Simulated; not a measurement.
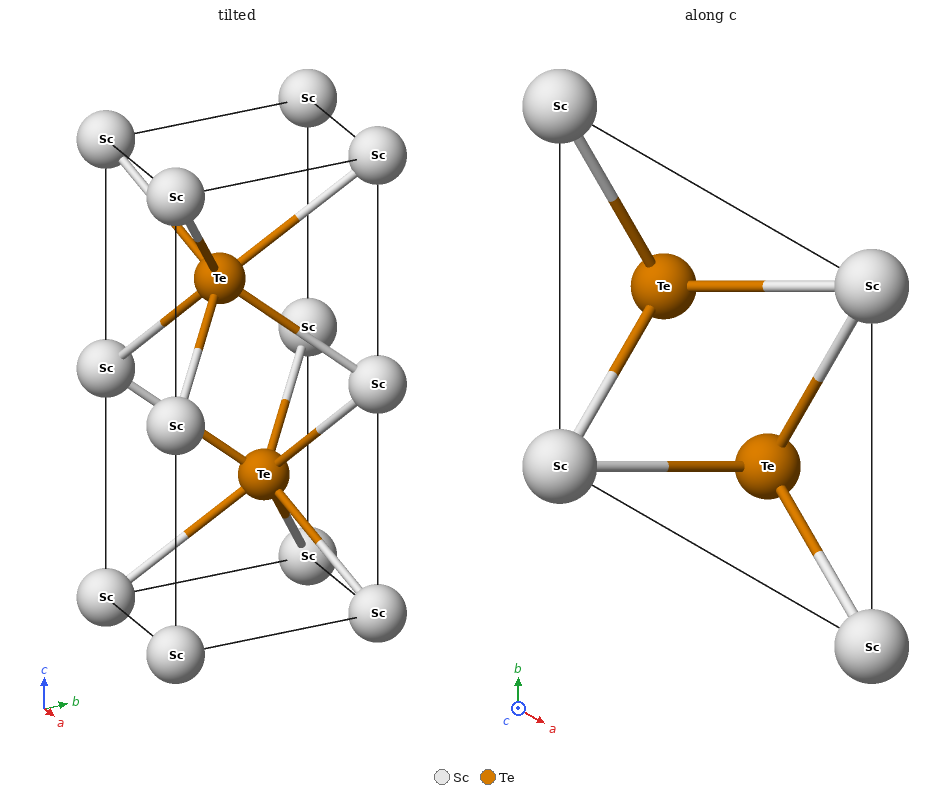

Ball-and-stick representation of a periodic structure, projected slightly off an axis and along the c axis. The box is the conventional unit cell; atoms on or close to its faces, edges and corners are drawn wherever they repeat. Cell: a = 4.16 Å, b = 4.16 Å, c = 6.90 Å, α = 90.00°, β = 90.00°, γ = 120.00°.

The starting point was a structure type known for this compound. Earlier steps of the study may have refined or changed the cell and positions. The program was used for an electronic-structure calculation on it.

Q: Caption:

A: Its composition is ScTe. The space group is P6_3/mmc (No. 194); the lattice is primitive hexagonal. This arrangement goes by the name nickel arsenide (NiAs) type. Atoms per cell: 4 (2 Sc, 2 Te). The neighbours of Sc are six Te in an octahedral arrangement at about 3.0 Å. Around each Te lie six Sc in a distorted trigonal prismatic arrangement at about 3.0 Å. The bonds build a three-dimensional framework.

Electronic-structure method: DFT PBE, scalar-relativistic, plane waves, PAW. Parameters: wavefunction cutoff 420 eV, k-points on a 10×10×6 grid, Gaussian smearing of 0.05 eV, no spin polarisation.

Q: Is it conducting or gapped at this level?

A: No gap: in this calculation bands cross the Fermi level.

Q: List the Bader charges.

A: Sc +1.38 e; Te -1.38 e.

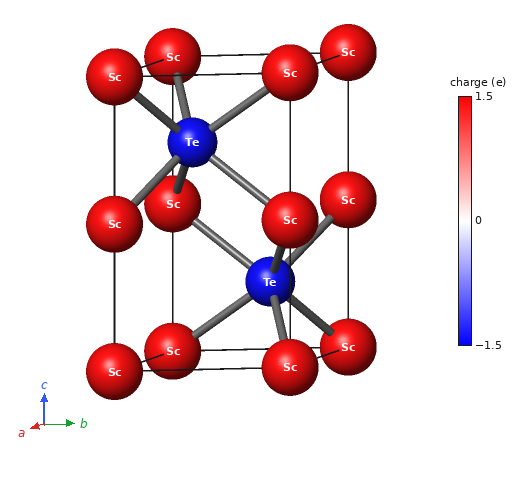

The atoms coloured by those charges. The run's cell of 4 atoms is drawn.

Q: Does this geometry sit at a stationary point of the energy?

A: Yes. All forces vanish to within 0.01 eV/Å. The pressure is 0.0 GPa, close to zero.

The PBE single point behind this (4 atoms in its input) needed 33 s of wall time on 2 threads of Arm Neoverse V2, with a peak memory of 0.62 GiB. The command was `dft run input.yaml --threads 2 --pin off --max-ram 2662MiB --backend cpu --events-out ev --progress --plain --runs-dir out`. The host was shared, and the program was a development build.
